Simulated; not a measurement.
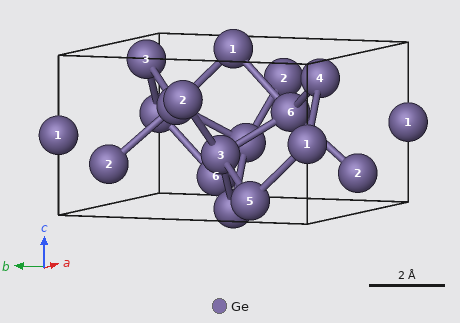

This is the input geometry for a relaxation of solid Ge (a generated structure, set up in I4_122) (coarse preliminary run). Style: ball-and-stick. Shown: the conventional cell (2 times the calculation's cell), from a free direction. Lengths and directions refer to the drawn axes.

Theory: DFT PBE, scalar-relativistic, plane waves, PAW.

Input
```yaml
crystal:
  lattice:
    - [-3.60298066, 3.60298066, 2.15458898]
    - [3.60298066, -3.60298066, 2.15458898]
    - [3.60298066, 3.60298066, -2.15458898]
  atoms:
    - { symbol: Ge, position: [0.5, 0.5, 0.0] }
    - { symbol: Ge, position: [0.25, 0.75, 0.5] }
    - { symbol: Ge, position: [0.82517507, 0.625, 0.70017507] }
    - { symbol: Ge, position: [0.92482493, 0.125, 0.29982493] }
    - { symbol: Ge, position: [0.375, 0.17482493, 0.29982493] }
    - { symbol: Ge, position: [0.875, 0.07517507, 0.70017507] }
basis:
  ecutwfc: 420
kpoints:
  mp_grid: { grid: [6, 6, 6] }
hamiltonian:
  xc: pbe
scf:
  occupations: { method: gaussian, width: 0.1 }
  lower_state_search: "off"
output:
  forces: true
  stress: true
  eigenvalues: true
relax:
  adjacent_minimum: "off"
  f_tol: 0.04
  max_steps: 70
  cell: { stress_tol: 0.4 }
```

Launched with:
```bash
dft run input.yaml --threads 1 --pin off --max-ram 2560MiB --backend cpu --events-out ev --progress --plain --runs-dir out
```

### Where does the relaxation end?

The energy falls by 1.323 eV per cell of the calculation in 4 accepted moves (5 points after the start). Largest force component: 2 eV/Å at the start, 0.018 eV/Å at the end. The pressure goes from 18.09 to 0.31 GPa. At 1 point the geometry stayed and the basis and grid were re-selected for the new cell (energy shift of 6.9 meV per cell of the calculation at most each time). The largest moves relative to the cell, 0.15 Å, are those of Ge3, Ge4, Ge5 and Ge6. Ge6 goes along +a. The drawn cell changes as follows: a = b 7.206 → 7.526 Å (+4.4 %), c 4.309 → 4.590 Å (+6.5 %); the volume changes by +16.2 %. Some distances before and after: Ge3–Ge5 2.307 → 2.612 Å, Ge1–Ge3 2.447 → 2.560 Å. Among the angles between lasting bonds that change: Ge1–Ge4–Ge2 163.1° → 170.0°, Ge3–Ge2–Ge5 102.7° → 108.9°, Ge3–Ge2–Ge6 130.7° → 125.4°. The space group stays I4_122 (No. 98).

History of the run:

```json
{"step": "0", "E − E(0), meV/atom": "0.00", "largest force component, eV/Å": "2.0405", "pressure, GPa": "18.09", "volume, Å³/atom": "18.646", "note": ""}
{"step": "1", "E − E(0), meV/atom": "-188.04", "largest force component, eV/Å": "0.7391", "pressure, GPa": "4.11", "volume, Å³/atom": "21.221", "note": ""}
{"step": "2", "E − E(0), meV/atom": "-212.21", "largest force component, eV/Å": "0.3177", "pressure, GPa": "0.94", "volume, Å³/atom": "21.868", "note": ""}
{"step": "3", "E − E(0), meV/atom": "-215.53", "largest force component, eV/Å": "0.0201", "pressure, GPa": "1.94", "volume, Å³/atom": "21.042", "note": ""}
{"step": "4", "E − E(0), meV/atom": "-219.32", "largest force component, eV/Å": "0.0178", "pressure, GPa": "0.20", "volume, Å³/atom": "21.666", "note": ""}
{"step": "5", "E − E(0), meV/atom": "-220.46", "largest force component, eV/Å": "0.0177", "pressure, GPa": "0.31", "volume, Å³/atom": "21.666", "note": "same geometry, new basis"}
```

The structure at the end:

```xyz
6
Lattice="-3.7632 3.7632 2.2948 3.7632 -3.7632 2.2948 3.7632 3.7632 -2.2948" Properties=species:S:1:pos:R:3 pbc="T T T"
Ge    3.7632    3.7632    0.0000
Ge    3.7632    0.0000    1.1474
Ge    1.8816    3.5406    1.7211
Ge   -1.8816    3.9858    1.7211
Ge    0.2226    1.8816    0.5737
Ge   -0.2226    5.6448    0.5737
```

After the run, drawn alike:

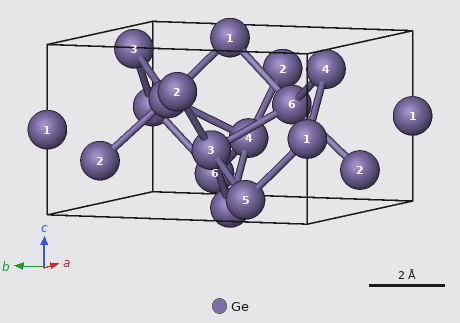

The PBE cell relaxation behind this (6 atoms in its input) took 2 min on one thread of Arm Neoverse V1, with a peak memory of 0.43 GiB. The host was shared, so the time is rough. The program was a development build.
